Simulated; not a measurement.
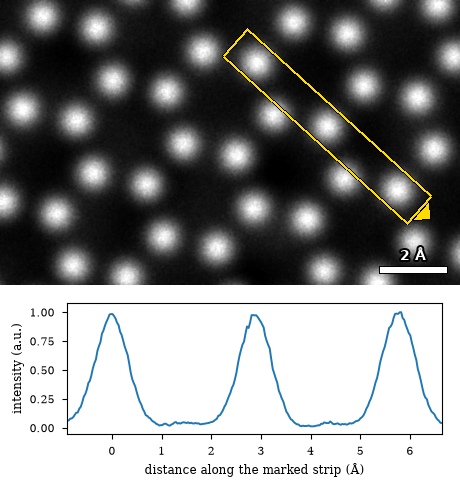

Dark-field STEM-like image of Al (P6_3/mmc, No. 194) along [001]. The image is simulated as a sum over atoms of Z^1.7, blurred by a 0.76 Å probe (no channelling). Shot noise and the speckle of an amorphous layer were added. Structure: coordinates from a relaxation with DFT, BLYP, plane waves (420 eV) with PAW, scalar-relativistic; the starting structure was generated, so it need not be a known form of this composition.

```
CELL_PARAMETERS angstrom
2.88776 0.00000 0.00000
-1.44388 2.50087 0.00000
0.00000 0.00000 4.88442
ATOMIC_POSITIONS crystal
Al 0.33333 0.66667 0.25000
Al 0.66667 0.33333 0.75000
```

The curve is the intensity along the marked strip, in the direction of its arrowhead, with zero distance at the first column. Brightness is counted from the darkest point of the image.

List the columns that the line crosses, with their positions.

Answer.
```
position (Å)  atoms per repeat along the beam  height (% of the highest)
         0.0                             1 Al                        100
         2.9                             1 Al                        100
         5.8                             1 Al                        100
```

Time and hardware: the BLYP relaxation behind this (2 atoms in its input) took 8 s of wall time on 2 threads of Intel Xeon Platinum 8259CL (Skylake/Cascade Lake). The host was shared, and the program was a development build.
